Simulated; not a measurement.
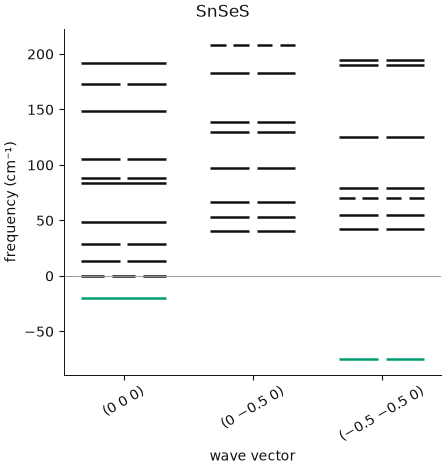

Plotted: phonon frequencies at several wave vectors (in fractions of the reciprocal vectors of the given cell) for SnSeS, space group P4/nmm (No. 129) (cell built by us, not taken from a database). Imaginary frequencies are drawn as negative.

Starting cell:
```yaml
crystal:
  lattice:
    - [3.93320, 0.00000, 0.00000]
    - [0.00000, 3.93320, 0.00000]
    - [0.00000, 0.00000, 9.30032]
  atoms:
    - { symbol: Sn, position: [0.50000, 0.00000, 0.67292] }
    - { symbol: Sn, position: [0.00000, 0.50000, 0.32708] }
    - { symbol: Se, position: [0.00000, 0.00000, 0.00000] }
    - { symbol: Se, position: [0.50000, 0.50000, 0.00000] }
    - { symbol: S, position: [0.50000, 0.00000, 0.38216] }
    - { symbol: S, position: [0.00000, 0.50000, 0.61784] }
```

How it was computed, with an electronic-structure code: harmonic phonon frequencies at the irreducible points of a q mesh with atoms at rest in the given cell, q in fractions of the reciprocal cell vectors, no long-range term at q = 0, imaginary frequencies are negative, the first points where there are many; plane waves with PAW datasets. Level: PBE, no spin polarisation.

| setting | value |
| --- | --- |
| wave cutoff | 420 eV |
| k mesh | 10×10×4 |
| occupations | Fermi–Dirac |
| smearing width | 0.15 eV |
| pressure | 0 GPa |
| phonon method | linear response |
| q mesh | 2×2×1 |

### Is the structure dynamically stable by these modes?

Three modes are imaginary at (0 0 0) and (−0.5 −0.5 0), the softest at 74.9i cm⁻¹, so the structure is dynamically unstable.

### What is the highest frequency?

The highest mode among the wave vectors computed lies at 210.8 cm⁻¹, at (0 −0.5 0).

Keep in mind: levels loosely converged; metal sensitive to the k mesh; vibrations at or below zero.

The computed values:

```csv
at,frequency (cm⁻¹)
(0 0 0),-19.9
(0 0 0),0.0
(0 0 0),0.0
(0 0 0),0.0
(0 0 0),13.3
(0 0 0),13.3
(0 0 0),28.7
(0 0 0),28.7
(0 0 0),48.9
(0 0 0),83.3
(0 0 0),88.6
(0 0 0),88.6
(0 0 0),105.3
(0 0 0),105.3
(0 0 0),148.2
(0 0 0),173.4
(0 0 0),173.4
(0 0 0),191.5
(0 -0.5 0),40.8
(0 -0.5 0),40.8
(0 -0.5 0),53.3
(0 -0.5 0),53.3
(0 -0.5 0),67.0
(0 -0.5 0),67.0
(0 -0.5 0),97.1
(0 -0.5 0),97.1
(0 -0.5 0),129.7
(0 -0.5 0),129.7
(0 -0.5 0),138.3
(0 -0.5 0),138.3
(0 -0.5 0),183.1
(0 -0.5 0),183.1
(0 -0.5 0),208.3
(0 -0.5 0),208.3
(0 -0.5 0),210.8
(0 -0.5 0),210.8
(-0.5 -0.5 0),-74.9
(-0.5 -0.5 0),-74.9
(-0.5 -0.5 0),42.7
(-0.5 -0.5 0),42.7
(-0.5 -0.5 0),54.6
(-0.5 -0.5 0),54.6
(-0.5 -0.5 0),70.0
(-0.5 -0.5 0),70.0
(-0.5 -0.5 0),70.3
(-0.5 -0.5 0),70.3
(-0.5 -0.5 0),79.0
(-0.5 -0.5 0),79.0
(-0.5 -0.5 0),124.9
(-0.5 -0.5 0),124.9
(-0.5 -0.5 0),190.3
(-0.5 -0.5 0),190.3
(-0.5 -0.5 0),194.4
(-0.5 -0.5 0),194.4
```

Cost: the PBE phonon run behind this took 13 min (wall time) on one thread of Intel Xeon 6975P-C (Granite Rapids), with a peak memory of 1.7 GiB. The command was `dft run input.yaml --threads 1 --pin off --max-ram 2560MiB --backend cpu --events-out ev --progress --plain --runs-dir out`. The host was shared, so the time is rough. The program was a development build.
